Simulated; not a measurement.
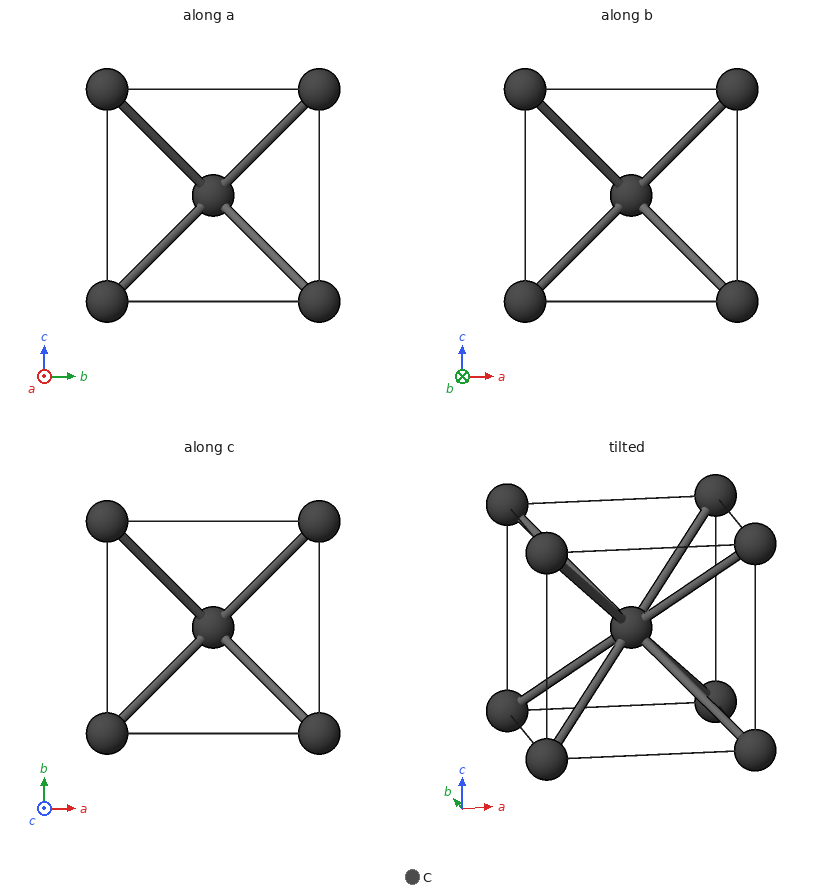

Ball-and-stick drawing of the structure, looking along the a axis, along the b axis, along the c axis and slightly off an axis. The lines enclose the conventional unit cell; boundary atoms appear with their images.

Lattice parameters: a = 2.3744 Å, b = 2.3744 Å, c = 2.3744 Å, α = 90.000°, β = 90.000°, γ = 90.000°.

Turn the picture into a CIF in P1 with every atom of the cell.

```cif
data_structure
_symmetry_space_group_name_H-M 'P 1'
_symmetry_Int_Tables_number 1
_cell_length_a 2.3744
_cell_length_b 2.3744
_cell_length_c 2.3744
_cell_angle_alpha 90.000
_cell_angle_beta 90.000
_cell_angle_gamma 90.000
_cell_volume 13.39
loop_
_atom_site_label
_atom_site_type_symbol
_atom_site_fract_x
_atom_site_fract_y
_atom_site_fract_z
_atom_site_occupancy
C1 C 0.0000 0.0000 0.0000 1
C2 C 0.5000 0.5000 0.5000 1
```

The cell started as a structure type filled with this element by a generator (whether the element takes this form wasn't checked). Earlier steps of the study may have refined or changed the cell and positions. It was run through an electronic-structure code as a DFT input.

Run time: the run behind this took 0.14 s on 4 threads of Arm Neoverse V2, with a peak memory of 0.21 GiB. Launch command: `dft run input.yaml --threads 4 --pin off --max-ram 8192MiB --backend cpu --events-out ev --progress --plain --runs-dir out`. The host was shared with other jobs. The program was a development build.
